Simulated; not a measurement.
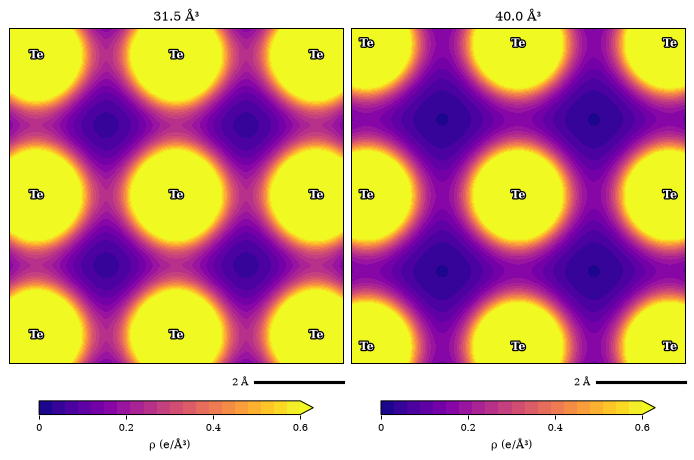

Te. The valence pseudo-density of cells scaled evenly to different volumes (given per atom above each panel), on the (010) plane of each (indices in the axes of the cell below), at one length scale and on one colour scale.

A generated structure, not necessarily the stable one.

Level of theory: DFT, BLYP, plane waves (420 eV) with PAW, scalar-relativistic.

The largest cell:

```
Te
1.0
     3.42137    0.00000    0.00000
     0.00000    3.42137    0.00000
     0.00000    0.00000    3.42137
Te
1
Cartesian
  0.0000 0.0000 0.0000
```

| volume (Å³/atom) | Te–Te contact in the plane (Å) | ρ at its midpoint (e/Å³) | pressure (GPa) | 
| --- | --- | --- | --- |
| 31.47 | 3.157 | 0.244 | 6.7 | 
| 37.19 | 3.338 | ? | ? | 
| 40.05 | 3.421 | 0.163 | −3.3 | 

**Estimate the missing row, and compare with the calculation.**

Over the known rows ln ρ falls by 1.53 per Å of Te–Te distance (the line through the two), which gives 0.185 e/Å³ at 3.338 Å; the calculation gives 0.185 e/Å³. For the pressure, a straight line in volume between the neighbouring rows gives 0.0 GPa; the calculation gives −1.4, lower because pressure rises ever faster on compression.

Cost: 3 timed runs behind this (BLYP equation of state) needed 1.5 to 1.6 s of wall time each, on 2 threads of Intel Xeon Platinum 8488C (Sapphire Rapids). The hosts were shared, so the times are rough. The program was a development build.
